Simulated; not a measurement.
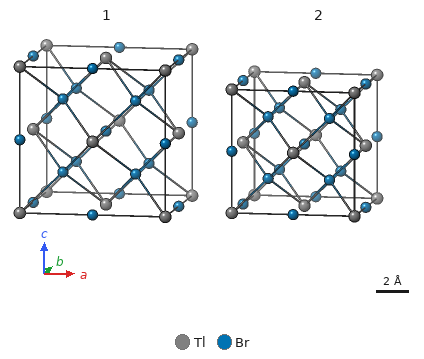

Two geometries of solid TlBr$_{3}$ (built on the BiF3 (D0_3)_225 type), drawn at one scale. One is the start of a relaxation, the other its converged end. Style: ball-and-stick. Shown: the conventional cell (4 times the calculation's cell), slightly off an axis. Lengths and directions refer to the drawn axes.

Level of theory: DFT PBE, scalar-relativistic, plane waves, PAW. (plane-wave cutoff 420 eV; k-point mesh 10 × 10 × 10; occupations gaussian; smearing width 0.1 eV; no spin polarisation; cell and atoms relaxed; force threshold 0.01 eV/Å; at most 80 steps)

**Which one is relaxed?**

Structure 2 is the relaxed one. Case: BiF3 (D0_3) type (Fm-3m, No. 225). The atoms keep their places relative to the cell (all moves are under 0.005 Å). The volume changes by −40.0 %, with a = b = c 9.309 → 7.850 Å (−15.7 %). Near-neighbour distances that change, for instance: Br–Tl 4.031 → 3.399 Å. The space group stays Fm-3m (No. 225). After 6 accepted moves (7 points after the start) the energy has fallen by 0.986 eV per cell of the calculation. All forces vanish by symmetry, so only the cell relaxes. The pressure goes from −2.14 to −0.03 GPa. At 1 point the geometry stayed and the basis and grid were re-selected for the new cell (energy shift of 3.3 meV per cell of the calculation at most each time).

Timing: the PBE cell relaxation behind this (4 atoms in its input) took 23 s (wall time) on one thread of AMD EPYC 9R45 (Zen 5), with a peak memory of 0.58 GiB. Command: `dft run input.yaml --threads 1 --pin off --max-ram 2560MiB --backend cpu --events-out ev --progress --plain --runs-dir out`. The host was shared, so the time is rough. The program was a development build.
